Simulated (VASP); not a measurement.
## Energy of InP along a strain of the cell

System: InP (2 atoms in the cell).
Method: DFT, r2SCAN, plane waves, PAW (VASP 6.6.1).

The 7 runs differ only in the geometry, by a strain of the cell at fixed fractional positions. Against run 4, the strain is εzz = η. The structure was built on a prototype by a generator. The geometry comes from this level: r2SCAN (a point of a series of strains).

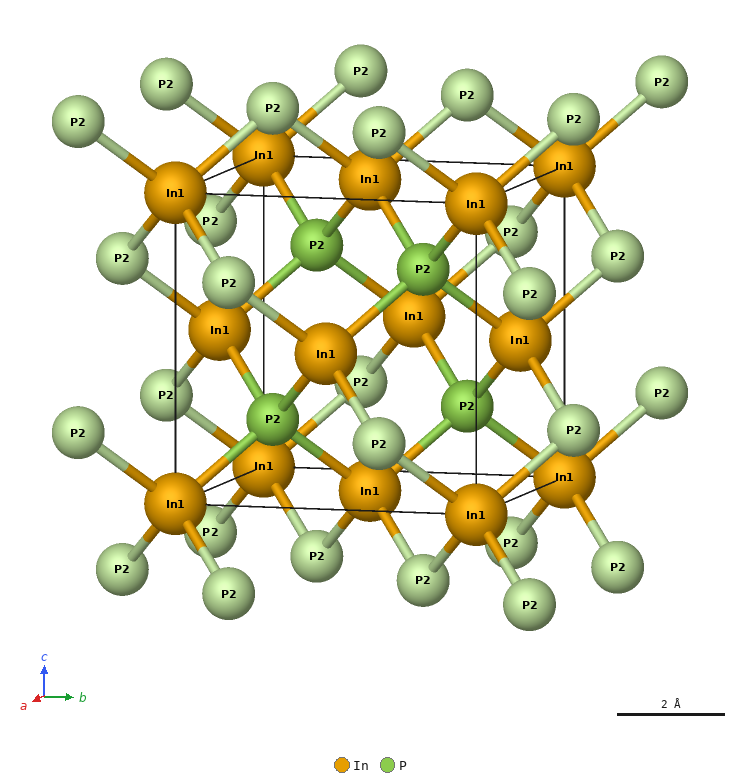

Figure 1. The structure of run 4 (ball-and-stick view of the cell 4 times as large as that of the calculation, set on its symmetry axes, seen slightly off an axis; neighbours outside the cell are drawn fainter; atoms are numbered from 1 in the order of the input).

### INCAR of run 4
```
ENCUT = 520.000000
SIGMA = 0.010000
EDIFF = 1.00e-07
ALGO = Normal
METAGGA = R2SCAN
PREC = Accurate
IBRION = -1
ISIF = 2
ISMEAR = 0
NBANDS = 16
NELM = 120
NSW = 0
LASPH = .TRUE.
LCHARG = .FALSE.
LWAVE = .FALSE.
LREAL = .FALSE.
```

### KPOINTS of run 4
```
KPOINTS created by Atomic Simulation Environment
0
Gamma
8 8 8
0 0 0
```

### KPOINTS_OPT of run 4
```
special points
6
Reciprocal
0.0000000000 0.0000000000 0.0000000000 1
-0.5000000000 -0.5000000000 0.0000000000 1
-0.3750000000 -0.3750000000 0.2500000000 1
-0.3750000000 0.0000000000 0.3750000000 1
0.0000000000 0.0000000000 0.5000000000 1
-0.5000000000 -0.2500000000 0.2500000000 1
```

### POSCAR of run 4
```
In P
 1.0000000000000000
    -0.0000000000000000    2.9537876348216452    2.9537876348216452
     2.9537876348216452    0.0000000000000000    2.9537876348216452
     2.9537876348216452    2.9537876348216452    0.0000000000000000
 In  P
   1   1
Cartesian
  0.0000000000000000  0.0000000000000000 -0.0000000000000000
  1.4768938174108228  1.4768938174108228  1.4768938174108228
```

Command:
```bash
mpirun -np 1 vasp_std
```

Lattice vectors (Å) and fractional positions of run 4:
```
  -0.000000    2.953788    2.953788
   2.953788    0.000000    2.953788
   2.953788    2.953788    0.000000
In -0.000000  0.000000  0.000000
P   0.250000  0.250000  0.250000
```

Run 5 differs from it as follows:
```diff
-    -0.0000000000000000    2.9537876348216452    2.9537876348216452
-     2.9537876348216452    0.0000000000000000    2.9537876348216452
-     2.9537876348216452    2.9537876348216452    0.0000000000000000
+     0.0000000000000000    2.9537876347999998    2.9833255111999999
+     2.9537876347999998    0.0000000000000000    2.9833255111999999
+     2.9537876347999998    2.9537876347999998    0.0000000000000000
-  0.0000000000000000  0.0000000000000000 -0.0000000000000000
-  1.4768938174108228  1.4768938174108228  1.4768938174108228
+  0.0000000000000000  0.0000000000000000  0.0000000000000000
+  1.4768938173999999  1.4768938173999999  1.4916627555999999
```

### Results, with one run withheld

```csv
run,strain parameter η (%),"free energy per atom, from the lowest run given (meV)",pressure (GPa)
1,−4.0000,12.43,2.85
2,−3.0000,6.85,2.07
3,−2.0000,2.93,1.31
4,0.0000,0.00,−0.11
5,1.0000,?,?
6,2.0000,3.36,−1.44
7,4.0000,12.74,−2.61
```

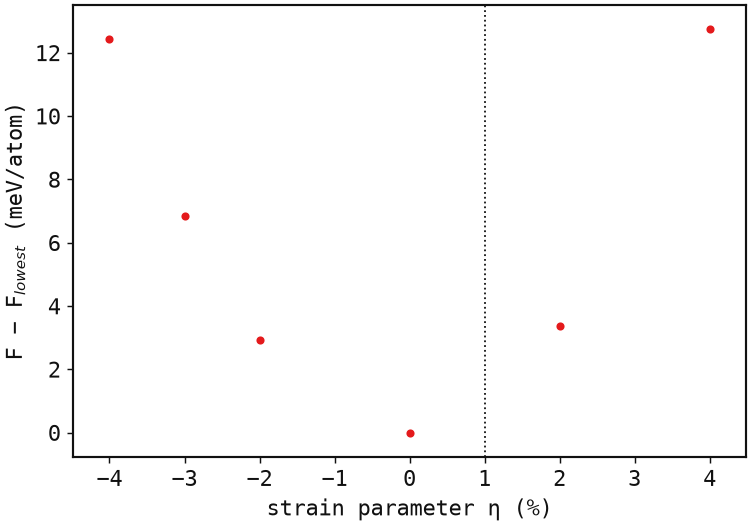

Figure 2. Free energy per atom of the runs given; the dotted line marks run 5.

Fit the runs given and predict run 5.

A cubic polynomial in the coordinate, fitted to the 6 runs given, misses them by under 0.01 meV per atom. With x = η + 0.5000, it reads F = 0.13278 − 0.66181 x + 0.79511 x² − 0.0056564 x³ (meV per atom). At run 5 it gives 0.91 meV per atom, and the run itself gives 0.91. The fit has its minimum at η = −0.0820 %.

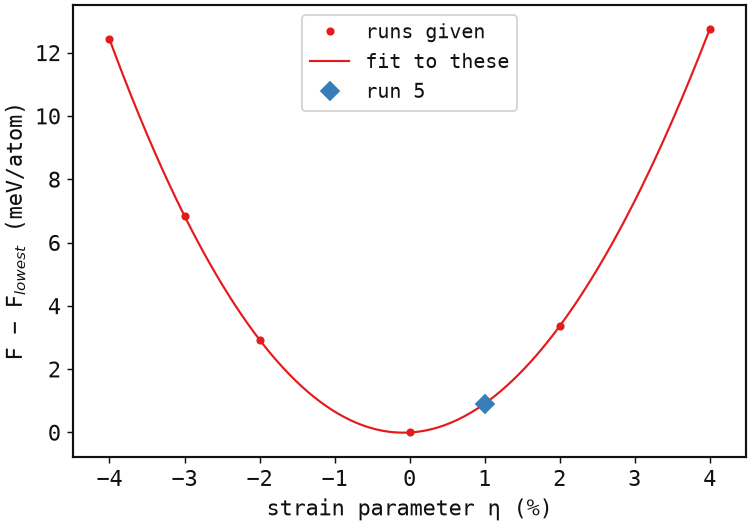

Figure 3. The fit and the withheld run.

### OSZICAR and lines of OUTCAR (run 5)
```
N       E                     dE             d eps       ncg     rms          rms(c)
DAV:   1     0.896138510059E+02    0.89614E+02   -0.84575E+03  1888   0.127E+03
DAV:   2    -0.279888466200E+02   -0.11760E+03   -0.11264E+03  2096   0.309E+02
DAV:   3    -0.356800836656E+02   -0.76912E+01   -0.76537E+01  2424   0.776E+01
DAV:   4    -0.358943231294E+02   -0.21424E+00   -0.21416E+00  2584   0.138E+01
DAV:   5    -0.359041027228E+02   -0.97796E-02   -0.97793E-02  2784   0.245E+00    0.713E+00
DAV:   6    -0.322995310927E+02    0.36046E+01   -0.16437E+00  2448   0.279E+01    0.380E+00
DAV:   7    -0.322845923340E+02    0.14939E-01   -0.26106E-01  2472   0.388E+00    0.240E+00
[...]
       N       E                     dE             ncg
DAV:   1     0.195700181495E+04   -0.29503E+04      192
DAV:   2     0.123733664965E+04   -0.71967E+03      216
DAV:   3     0.118561905329E+04   -0.51718E+02      264
DAV:   4     0.118434942719E+04   -0.12696E+01      216
DAV:   5     0.118425829587E+04   -0.91131E-01      336
DAV:   6     0.118425718532E+04   -0.11106E-02      216
DAV:   7     0.118425710673E+04   -0.78589E-04      328
DAV:   8     0.118425710619E+04   -0.54430E-06      224
DAV:   9     0.118425710617E+04   -0.10480E-07      232
[... from OUTCAR:]
   NELECT =      18.0000    total number of electrons
 E-fermi :   4.7210
  free  energy   TOTEN  =       -32.2955327025 eV
  energy  without entropy=      -32.2955327025  energy(sigma->0) =      -32.29553270
```

Time and hardware: 7 timed runs behind this (r2SCAN single point; inputs of 2 atoms) took 69 s to 2.4 min of wall time each (median 1.8 min), on one MPI rank of Intel Xeon Platinum 8488C. The hosts were shared, so the times are rough.
